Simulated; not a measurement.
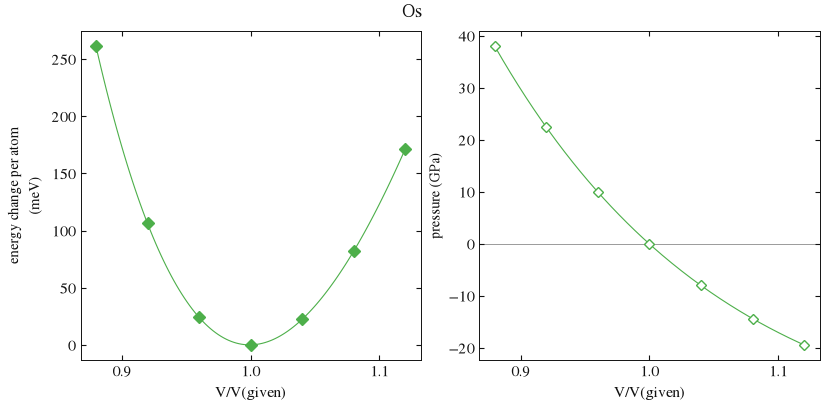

The plot gives the computed energy change per atom and pressure against V/V(given) for Os, space group Fd-3m (No. 227).

Structure:
```xyz
2
Lattice="0.0000 2.7512 2.7512 2.7512 0.0000 2.7512 2.7512 2.7512 0.0000" Properties=species:S:1:pos:R:3 pbc="T T T"
Os    0.6878    0.6878    0.6878
Os    4.8146    4.8146    4.8146
```

How it was computed, with an electronic-structure code: plane-wave DFT, scalar-relativistic PAW made under PBE with cores redone for the functional, no dispersion; the given relaxed cell is scaled uniformly, energy at zero smearing counts from the unscaled cell, pressure at the given Fermi-Dirac smearing is positive in compression. Level: PBEsol, no spin polarisation.

- wave cutoff: 420 eV
- smearing width: 0.1 eV
- k mesh: 11×11×11

V(given) is 20.82 Å³/atom.

What equilibrium volume and bulk modulus follow from the curve?

Answer. A third-order Birch–Murnaghan fit gives V0 = 20.81 Å³/atom, B0 = 223 GPa and B′ = 4.6.

What does the pressure do across the range?

Answer. It falls from 37.95 GPa at V/V(given) 0.88 to −19.46 GPa at 1.12, and changes sign near 1.00.

Cost: 7 timed runs behind this (PBEsol equation of state; inputs of 2 atoms) needed 0.8 to 1.2 s of wall time each (median 0.87 s), on 2 threads of Intel Xeon Platinum 8488C (Sapphire Rapids). The hosts were shared, so the times are rough. The program was a development build.
